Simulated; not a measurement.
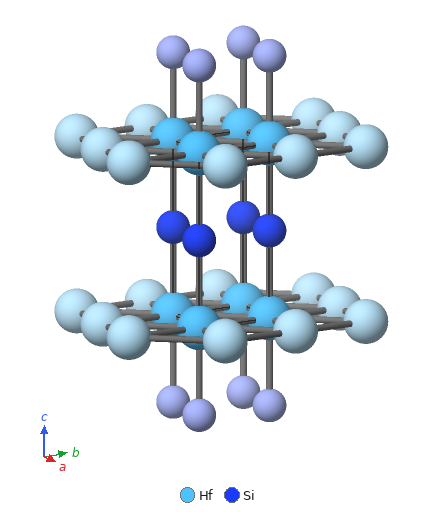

A ball-and-stick rendering, viewed slightly off an axis. Thin lines show the conventional unit cell, with boundary atoms drawn in all their periodic places. Atoms of adjacent cells appear where they bond to atoms in the box, in fainter colours. Cell: a = 3.00 Å, b = 3.00 Å, c = 5.32 Å, α = 90.00°, β = 90.00°, γ = 120.00°.

It goes back to a random cell made by a generator, so it need not be a real form of the compound. Earlier steps of the study may have refined or changed the cell and positions. A calculation with the program used it as input.

**Summary of the structure:**

The stoichiometry is HfSi. The space group is P6/mmm (No. 191); the lattice is primitive hexagonal. One cell contains 1 Hf, 1 Si, 2 atoms in all. Every Hf atom has six Hf and two Si (about 3.0 Å to Hf, 2.7 Å to Si) as neighbours. Si is linked to two Hf in a linear arrangement at about 2.7 Å. The bonds build a three-dimensional framework.

All computed values are from the program, DFT PBE, scalar-relativistic, plane waves, PAW. Settings: an energy cutoff of 420 eV, the zone sampled with 24×24×10 points, Gaussian smearing of 0.1 eV, no spin polarisation.

**Predict the gap.**

A metal: bands cross the Fermi level.

**How are the electrons shared out in a Bader analysis?**

Hf +0.46 e; Si -0.46 e.

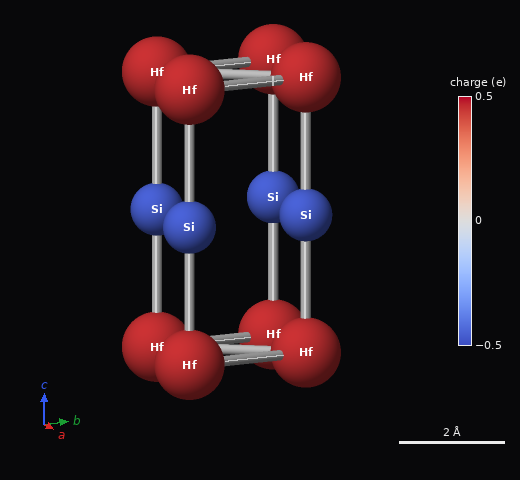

The atoms coloured by those charges. The run's cell of 2 atoms is drawn.

**Does this geometry sit at a stationary point of the energy?**

Yes. All forces vanish to within 0.01 eV/Å. The pressure is 0.0 GPa, close to zero.

A run of the PBE single point behind this (2 atoms in its input) took 44 s of wall time on one thread of Arm Neoverse V1, with a peak memory of 0.6 GiB. The command was `dft run input.yaml --threads 1 --pin off --max-ram 2560MiB --backend cpu --events-out ev --progress --plain --runs-dir out`. The host was shared with other jobs. The program was a development build.
